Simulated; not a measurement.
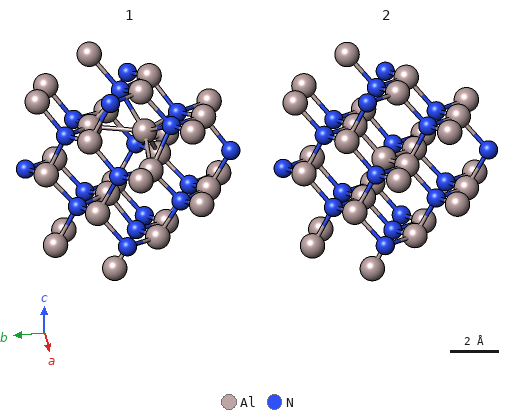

Two geometries of a defect cell of composition Al₃₃N₃₁ (cell charge +1), drawn at one scale. One is the start of a relaxation, the other its converged end. The picture is a ball-and-stick view of the atoms within 5.0 Å of the atom that moves most (axes of the cell of the calculation (origin shifted)), seen from a free direction.

All numbers below come from an electronic-structure code, DFT, PBEsol, PAW, plane waves. Set-up: plane-wave cutoff 420 eV; k-point mesh 1 × 1 × 1; mesh shifted by (0.25, 0.25, 0.25); collinear spin; atoms relaxed in a fixed cell; force threshold 0.03 eV/Å; at most 80 steps.

> Which one is relaxed?

Structure 1 is the relaxed one. Over 18 geometry steps the energy falls by 10.443 eV per cell of the calculation. Largest force component: 8.3 eV/Å at the start, 0.015 eV/Å at the end. The forces were under the threshold at step 6 (counted from 0), but the run went on from there. An Al atom moves most: 1.45 Å along [−1 −1 1]. By element the largest moves are Al 1.45 Å, N 0.20 Å. The lattice vectors keep their values. Near-neighbour distances that change, for instance: Al–Al 1.882 → 3.170 Å, Al–N 3.107 → 2.007 Å, Al–N 3.152 → 2.067 Å, Al–N 3.073 → 2.003 Å. Among the angles between lasting bonds that change: Al–Al–N 108.1° → 56.7°, N–Al–N 108.6° → 123.7°, Al–Al–N 107.4° → 120.9°. The program noted that the starting moments weren't kept. The run may lie on a higher electronic state than the lowest, so the end point isn't shown to be the ground-state structure. The run took 13 s on 1 × NVIDIA GB200 with 8 threads of Arm Neoverse-V2, peak memory 1.8 GiB.

Limits of the set-up: the cell is charged, on a uniform background, and energies carry no finite-size correction.
